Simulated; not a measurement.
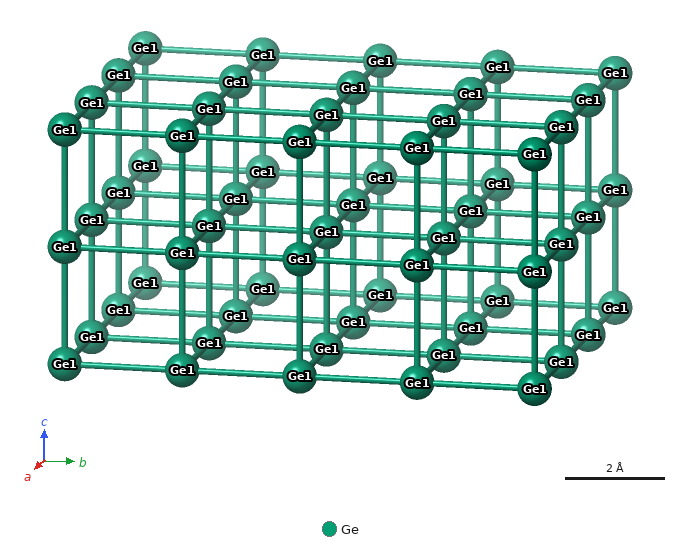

**Figure 1.** The input geometry of run 1 (ball-and-stick view of the cell of the calculation, repeated 3 × 4 × 2, seen slightly off an axis; atoms are numbered from 1 in the order of the input). An atom can appear more than once, as a periodic image. Near neighbours in the periodic cell (some may lie outside the picture): Ge has 6 Ge at 2.45 Å.

## Two runs on Ge

System: Ge (Pm-3m, 1 atom in the cell).
Method of run 1: DFT, PBEsol, PAW with the program's default frozen-core files, scalar-relativistic, no spin polarisation.

Its volume is 0.78 times that of the source entry. Text and figures count atoms from 1; the logs count them from 0 in places.

### Input file, run 1
```yaml
crystal:
  lattice:
    - [2.4541022694, 0.0, 0.0]
    - [0.0, 2.4541022694, 0.0]
    - [0.0, 0.0, 2.4541022694]
  atoms:
    - { symbol: Ge, position: [0.0, 0.0, 0.0] }
kpoints:
  mp_grid: { grid: [15, 15, 15] }
scf:
  occupations: { method: fermi_dirac, width: 0.1 }
hamiltonian:
  xc: pbesol
  pseudopotentials: { kind: paw }
output:
  forces: true
  stress: true
  eigenvalues: true
  populations: true
```

Launched with:
```bash
dft run input.yaml --threads 1 --pin off --max-ram 2048MiB --backend cpu --events-out ev --progress --plain --runs-dir out
```

Hardware: 1 thread of Arm Neoverse V2, 112 GiB of memory available, shared host.

### Output, shortened to warnings, some set-up lines, iterations and results (run 1)
```
Basis set: ecut = 420 eV, 257 PW (Γ), exchange–correlation on 36×36×36 points (8 copies of the dense FFT grid, shifted against one another)
Symmetry: 48 space group operations
k-points: 120 of 3375
Initial density: superposition of atomic densities (neutral atoms: chi_scale 0, normalization atom), corrected by the library's trained network
[...]
SCF iter   1: F=—  HF=-4252.959631 eV  |F-HF|=—  |Δ(HF+E_count)|=         —  Δρ=3.47e-3  dr2=7.25e-4  ethr=1.77e-3  ⟨swp⟩=5.0  Hψ=7236  notcnv=0
SCF iter   2: F=—  HF=-4252.959170 eV  |F-HF|=—  |Δ(HF+E_count)|=   4.61e-4  Δρ=1.74e-3  dr2=2.13e-4  ethr=5.18e-6  ⟨swp⟩=2.0  Hψ=3044  notcnv=0
SCF iter   3: F=—  HF=-4252.959181 eV  |F-HF|=—  |Δ(HF+E_count)|=   1.13e-5  Δρ=5.15e-4  dr2=1.90e-5  ethr=1.52e-6  ⟨swp⟩=1.3  Hψ=1417  notcnv=0
SCF iter   4: F=—  HF=-4252.959184 eV  |F-HF|=—  |Δ(HF+E_count)|=   2.92e-6  Δρ=4.30e-5  dr2=1.02e-7  ethr=1.35e-7  ⟨swp⟩=2.6  Hψ=2150  notcnv=0
SCF iter   5: F=-4252.959184 eV  HF=-4252.959184 eV  |F-HF|=2.35e-8  |Δ(HF+E_count)|=  1.74e-10  Δρ=1.75e-5  dr2=1.74e-8  ethr=7.30e-10  ⟨swp⟩=2.0  Hψ=2145  notcnv=0
SCF iter   6: F=-4252.959184 eV  HF=-4252.959184 eV  |F-HF|=3.57e-10  |Δ(HF+E_count)|=   8.46e-9  Δρ=2.18e-6  dr2=2.67e-10  ethr=1.24e-10  ⟨swp⟩=2.0  Hψ=4051  notcnv=0
SCF 1 converged in 6 iterations: F = -4252.959184 eV  dr2 = 2.67e-10
SCF converged after 6 iterations
Free energy (F): -4252.959184 eV
Harris-Foulkes:  -4252.959184 eV  (|F-HF|=3.57e-10)
Internal energy: -4252.949271 eV  (E = F + TS)
E sigma→0 (E₀):  -4252.954227 eV
Entropy (-TS):   -0.009914 eV (-9.914 meV/atom)
Fermi energy:    14.815366 eV
--- Per-component energies (eV) ---
  E_band       = -65.018406
  E_kinetic    = 115.823404
  E_local      = -1983.917387  (includes V_loc(G=0)·N_el)
  E_nonlocal   = 420.225371
  E_hartree    = 881.125302
  E_xc         = -77.464709
  E_vxc        = -67.953251  (∫ρ·V_xc dr)
  E_paw        = -1978.148162  (= ΣΔE_a)
  E_vpaw       = -311.446522  (= ΣTr[D̂ρ^β])
  E_aug_tail   = 0.000292  (compensation charges beyond the density's cutoff)
  E_ewald      = -1631.511317
  E_core_change = 0.917936  (= ΣΔE_core)
  E_smearing   = -0.009914  (= −TS)
  E_closure    = 0.000000  (closes the sum)
  Σ components = -4252.959184   (vs F -4252.959184, Δ=0.00e0)
--- Forces (eV/Å), atoms counted from 1 ---
  atom   1  Ge     0.00000000    -0.00000000     0.00000000
  max |Σ_I F_I| component: 7.45e-33 eV/Å
--- Stress (GPa, compression-positive) ---
       34.577061       0.000000       0.000000
        0.000000      34.577061       0.000000
        0.000000       0.000000      34.577061
  P = ⅓ Tr σ = 34.5771 GPa (345.771 kbar)
--- Löwdin populations: 1 site ---
  site symbol       q [e]
     0     Ge     13.9722
  spilling = 0.001983 (of n_electrons = 14.000000)
```

For run 2 the input was changed thus:
```diff
-  occupations: { method: fermi_dirac, width: 0.1 }
+  occupations: { method: fermi_dirac, width: 0.01 }
```

Predict how the results change.

The energy of run 2 (smearing taken to zero) is 1.0 meV per atom lower, which measures how much it depends on this numerical setting. The pressure goes from 34.58 to 34.37 GPa. The free energy holds the term −TS of the smearing, so it falls as the width grows. The number of SCF iterations is the same.

### Output, shortened to warnings, some set-up lines, iterations and results (run 2)
```
Basis set: ecut = 420 eV, 257 PW (Γ), exchange–correlation on 36×36×36 points (8 copies of the dense FFT grid, shifted against one another)
Symmetry: 48 space group operations
k-points: 120 of 3375
Initial density: superposition of atomic densities (neutral atoms: chi_scale 0, normalization atom), corrected by the library's trained network
[...]
SCF iter   1: F=—  HF=-4252.955718 eV  |F-HF|=—  |Δ(HF+E_count)|=         —  Δρ=3.41e-3  dr2=7.52e-4  ethr=1.77e-3  ⟨swp⟩=6.0  Hψ=7549  notcnv=0
SCF iter   2: F=—  HF=-4252.955209 eV  |F-HF|=—  |Δ(HF+E_count)|=   5.09e-4  Δρ=1.24e-3  dr2=8.31e-5  ethr=5.37e-6  ⟨swp⟩=2.0  Hψ=3576  notcnv=0  defer=24
SCF iter   3: F=—  HF=-4252.955240 eV  |F-HF|=—  |Δ(HF+E_count)|=   3.12e-5  Δρ=5.10e-4  dr2=1.35e-5  ethr=5.93e-7  ⟨swp⟩=1.0  Hψ=1296  notcnv=0  defer=24
SCF iter   4: F=-4252.955247 eV  HF=-4252.955247 eV  |F-HF|=5.32e-9  |Δ(HF+E_count)|=   7.12e-6  Δρ=1.66e-5  dr2=2.38e-8  ethr=9.61e-8  ⟨swp⟩=1.7  Hψ=1395  notcnv=0  defer=24
SCF iter   5: F=-4252.955247 eV  HF=-4252.955247 eV  |F-HF|=1.46e-9  |Δ(HF+E_count)|=   5.94e-9  Δρ=2.91e-6  dr2=6.59e-10  ethr=1.70e-10  ⟨swp⟩=2.9  Hψ=2114  notcnv=0  …
SCF iter   6: F=-4252.955247 eV  HF=-4252.955247 eV  |F-HF|=1.00e-11  |Δ(HF+E_count)|=  5.96e-10  Δρ=3.83e-7  dr2=7.83e-12  ethr=4.71e-12  ⟨swp⟩=1.4  Hψ=4194  notcnv=0
SCF 1 converged in 6 iterations: F = -4252.955247 eV  dr2 = 7.83e-12
SCF converged after 6 iterations
Free energy (F): -4252.955247 eV
Harris-Foulkes:  -4252.955247 eV  (|F-HF|=1.00e-11)
Internal energy: -4252.955193 eV  (E = F + TS)
E sigma→0 (E₀):  -4252.955220 eV
Entropy (-TS):   -0.000054 eV (-0.054 meV/atom)
Fermi energy:    14.852571 eV
--- Per-component energies (eV) ---
  E_band       = -65.056782
  E_kinetic    = 115.806320
  E_local      = -1983.889824  (includes V_loc(G=0)·N_el)
  E_nonlocal   = 420.240373
  E_hartree    = 881.108445
  E_xc         = -77.456164
  E_vxc        = -67.943396  (∫ρ·V_xc dr)
  E_paw        = -1978.171256  (= ΣΔE_a)
  E_vpaw       = -311.487311  (= ΣTr[D̂ρ^β])
  E_aug_tail   = 0.000292  (compensation charges beyond the density's cutoff)
  E_ewald      = -1631.511317
  E_core_change = 0.917936  (= ΣΔE_core)
  E_smearing   = -0.000054  (= −TS)
  E_closure    = -0.000000  (closes the sum)
  Σ components = -4252.955247   (vs F -4252.955247, Δ=0.00e0)
--- Forces (eV/Å), atoms counted from 1 ---
  atom   1  Ge     0.00000000     0.00000000     0.00000000
  max |Σ_I F_I| component: 8.99e-33 eV/Å
--- Stress (GPa, compression-positive) ---
       34.369922       0.000000       0.000000
        0.000000      34.369922       0.000000
        0.000000       0.000000      34.369922
  P = ⅓ Tr σ = 34.3699 GPa (343.699 kbar)
--- Löwdin populations: 1 site ---
  site symbol       q [e]
     0     Ge     13.9724
  spilling = 0.001971 (of n_electrons = 14.000000)
```

### The two runs side by side

```csv
quantity,run 1,run 2
outcome,converged,converged
free energy per atom (eV),−4252.9592,−4252.9552
"energy per atom, smearing taken to zero (eV)",−4252.9542,−4252.9552
pressure (GPa),34.58,34.37
largest force (eV/Å),0.000,0.000
SCF iterations,6,6
irreducible k-points,120,120
plane waves at Γ,257,257
wall time (shared host),1.7 s,1.6 s
```

For run 1: The cell is under a pressure of 35 GPa at this level, so it is not at its equilibrium volume. For run 2: The cell is under a pressure of 34 GPa at this level, so it is not at its equilibrium volume.
